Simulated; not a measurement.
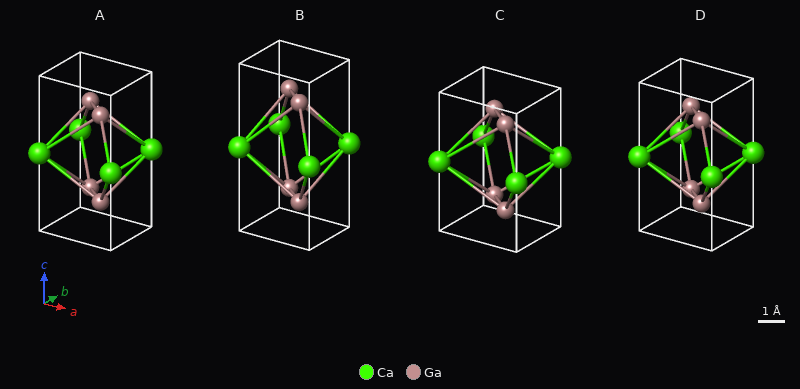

4 geometries from one relaxation of a crystal of CaGa4 (a generated structure, set up in P6/mmm) (coarse preliminary run), in shuffled order. Style: ball-and-stick. Shown: the cell of the calculation, slightly off an axis.

Computed with DFT PBE, scalar-relativistic, plane waves, PAW. Settings: plane-wave cutoff 420 eV; k-point mesh 6 × 6 × 4; occupations gaussian; smearing width 0.1 eV; no spin polarisation; cell and atoms relaxed; force threshold 0.04 eV/Å; at most 70 steps.

Put them in the order of the run, from the start to the converged end.

C, D, A, B. They are steps 0, 3, 4, 12, at +417 meV per atom, +46.4 meV per atom, +24.9 meV per atom relative to the last. After 9 accepted moves (12 points after the start) the energy has fallen by 417 meV per atom. Largest force component: 4.2 eV/Å at the start, 0.012 eV/Å at the end. The pressure goes from 6.81 to −0.12 GPa. The line search rejected the trial step at point 7 of the run, counted from 0. At 2 points the geometry stayed and the basis and grid were re-selected for the new cell (energy shift of 5.4 meV per atom at most each time). The largest moves relative to the cell, 0.091 Å, are those of Ga atoms. Ca stays in place. Cell: a = b 4.858 → 4.404 Å (−9.3 %), c 5.622 → 6.790 Å (+20.8 %). Volume −0.7 %. Among the contacts that change: Ga–Ga 2.133 → 2.759 Å, Ga–Ga 2.805 → 2.543 Å, Ca–Ga 3.303 → 3.245 Å. The space group stays P6/mmm (No. 191). Cost: 92 s on 1 thread of Arm Neoverse V1 (shared host), peak memory 0.41 GiB.
